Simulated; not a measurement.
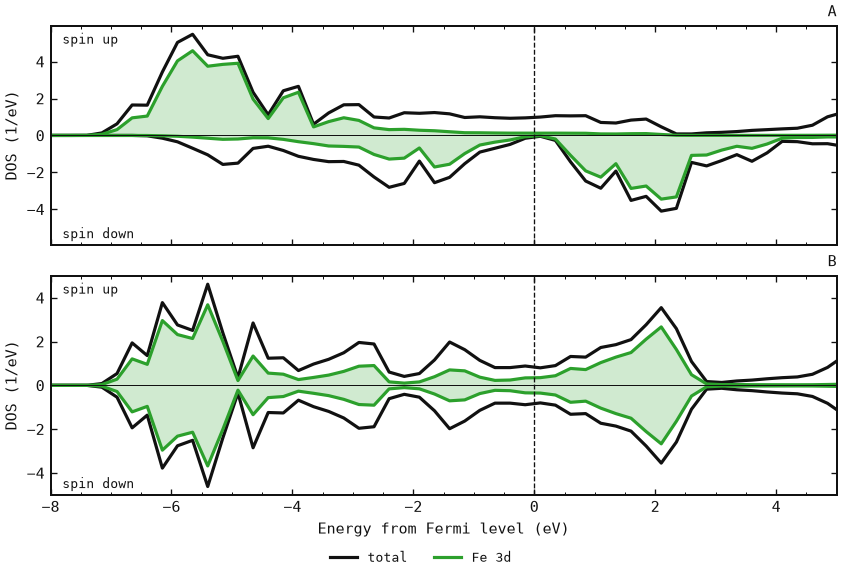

Spin-resolved densities of states of FeP, space group Fm-3m, 4 atoms in the cell, a structure borrowed from another compound, in two magnetic states on the same cell (spin down negative; each from its own Fermi level). Method: DFT with PBE, PAW plane waves, Ueff = 3.7 eV on Fe d, spin-polarised, 6×6×6 k mesh, Fermi-Dirac smearing of 0.1 eV.

> Which panel is which state: ferromagnetic and antiferromagnetic?

A is ferromagnetic (net moment 6.1 μB, local moments 6.9 μB in all, metal); B is antiferromagnetic (net moment 0.0 μB, local moments 6.9 μB in all, metal). Unequal spin channels mark a net moment; equal ones mean that moments cancel or are absent.

> Which of these states is lowest in energy?

The ferromagnetic one; the antiferromagnetic state lies 47 meV an atom higher. Other orders weren't compared here.

The structure was built from a prototype or by substitution, so it need not be a known phase.

Of two timed runs behind this (inputs of 4 atoms), the shorter took 50 s of wall time and the longer 1.9 min, on one thread (processor not recorded). The program was a development build.
